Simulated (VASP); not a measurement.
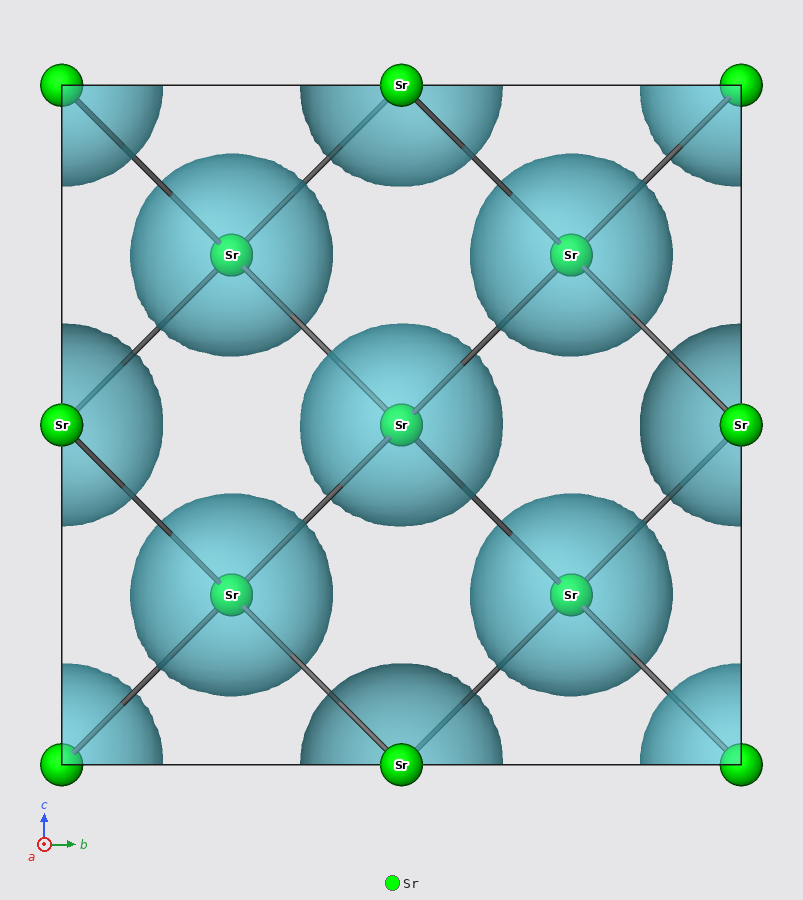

*Sr. Isosurface of the valence charge density (pseudo) at 0.1 e/Å³ (cyan), seen along the a axis. Sticks mark near contacts.*

Space group Fd-3m; a generated structure, not necessarily the stable one.

Method: Kohn-Sham DFT of a periodic cell, LDA, spin-orbit coupling, VASP PAW LDA potentials, recommended (VASP).

Question: Which contacts does the surface bridge?

Answer: At this value the density breaks into separate islands; it holds about 80 % of the electrons treated as valence. It bridges none of the near contacts. It is pinched off along the shortest Sr–Sr (3.99 Å) contacts. On the grid the lowest density along these lines, outside the cores, is 0.06 e/Å³ (Sr–Sr, 3.99 Å).

The LDA single point with spin-orbit coupling behind this (2 atoms in its input) took 2.4 min (wall time) on one MPI rank of Intel Xeon Platinum 8488C (Sapphire Rapids). The host was shared, so the time is rough.
